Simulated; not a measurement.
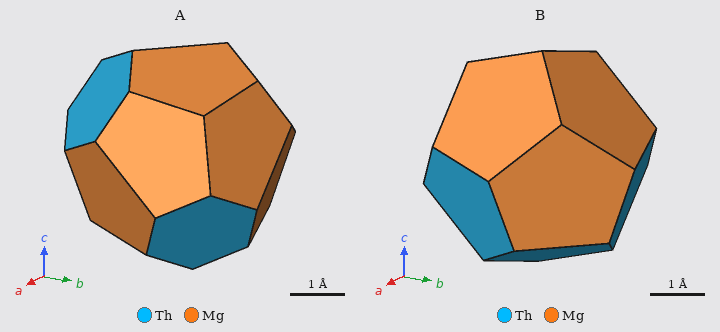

Computed Voronoi cells of the 2 sites of this structure, drawn to one scale and in one orientation; each face has the colour of the neighbour behind it.

ThMg2, space group Fd-3m:1 (No. 227), a = 8.830 Å, b = 8.830 Å, c = 8.830 Å, α = 90.00°, β = 90.00°, γ = 90.00°

```tsv
site	Wyckoff	x	y	z
Th	8a	0.2500	0.2500	0.2500
Mg	16d	0.1250	0.6250	0.1250
```

The structure is a calculation's input; it may be strained or unrelaxed.

**Which cell belongs to which site?**

A is Th (16 faces above 1 % of the solid angle, 32.8 Å³, mostly facing Mg); B is Mg (12 faces above 1 % of the solid angle, 26.6 Å³, mostly facing Mg).

Timing: the PBE single point behind this (6 atoms in its input) needed 1.4 s on 8 threads (processor not recorded). The program was a development build.
